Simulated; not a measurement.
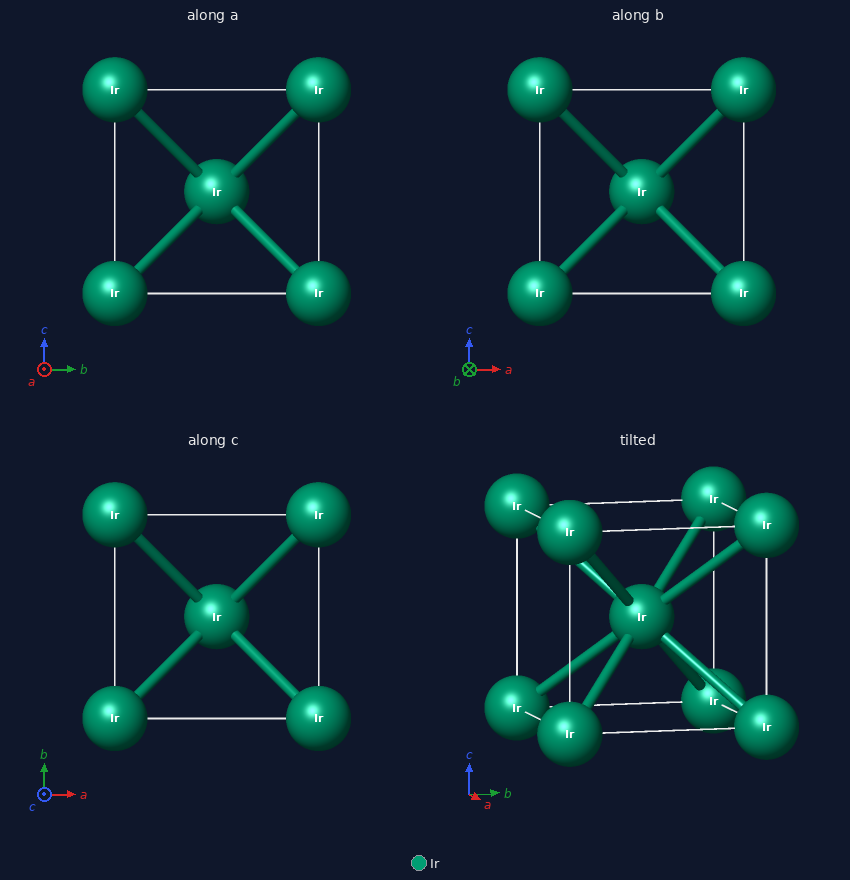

View along the a axis, along the b axis, along the c axis and slightly off an axis, drawn as a ball-and-stick model. The box is the conventional unit cell; atoms on or close to its faces, edges and corners are drawn wherever they repeat.

Lattice parameters: a = 3.1115 Å, b = 3.1115 Å, c = 3.1115 Å, α = 90.000°, β = 90.000°, γ = 90.000°.

### Record the structure as a CIF in P1 with every atom of the cell.

```cif
data_structure
_symmetry_space_group_name_H-M 'P 1'
_symmetry_Int_Tables_number 1
_cell_length_a 3.1115
_cell_length_b 3.1115
_cell_length_c 3.1115
_cell_angle_alpha 90.000
_cell_angle_beta 90.000
_cell_angle_gamma 90.000
_cell_volume 30.12
loop_
_atom_site_label
_atom_site_type_symbol
_atom_site_fract_x
_atom_site_fract_y
_atom_site_fract_z
_atom_site_occupancy
Ir1 Ir 0.0000 0.0000 0.0000 1
Ir2 Ir 0.5000 0.5000 0.5000 1
```

The starting point was a structure type filled with this element by a generator (whether the element takes this form wasn't checked). The geometry was optimised with DFT, PBE, plane waves (420 eV) with PAW, scalar-relativistic.

Cost: the PBE relaxation behind this needed 12 s of wall time on one thread of Intel Xeon Platinum 8259CL (Skylake/Cascade Lake). The command was `dft run input.yaml --threads 1 --pin off --max-ram 3584MiB --backend cpu --events-out ev --progress --plain --runs-dir out`. The host was shared, so the time is rough. The program was a development build.
